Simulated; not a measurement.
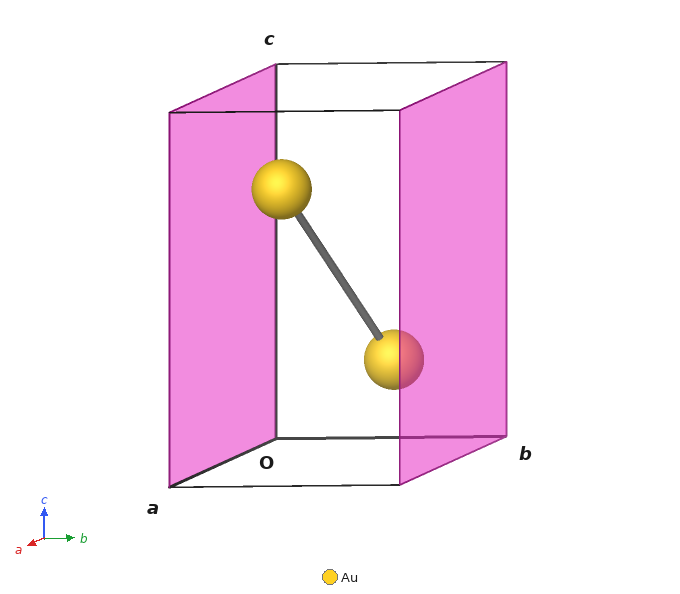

Every member of one family of equally spaced planes, hx + ky + lz = a whole number, that cuts the unit cell is shaded (one member passes through the origin O). Crystal: Au, the end point of a relaxation with the program, DFT, LDA (PW92), plane waves (420 eV) with PAW, scalar-relativistic; the starting structure was generated, so it need not be a known form of this composition. The drawing is computed from the coordinates (standard cell, symmetry found to 0.002 Å).

a = 2.840 Å, b = 2.840 Å, c = 4.750 Å, α = 90.00°, β = 90.00°, γ = 120.00°.

**Which (hkl) family is drawn?**

(0 1 0), in four indices (0 1 −1 0); the opposite sign names the same planes. The member next to the origin meets the axes a never, b at 1, c never.

**What is the spacing?**

d = 2.459 Å.

**Which atoms of the cell lie in these planes (within 0.03 Å)?**

No atom.

The run behind this (2 atoms in its input) took 8.4 s on 2 threads of Arm Neoverse V1. The host was shared, so the time is rough. The program was a development build.
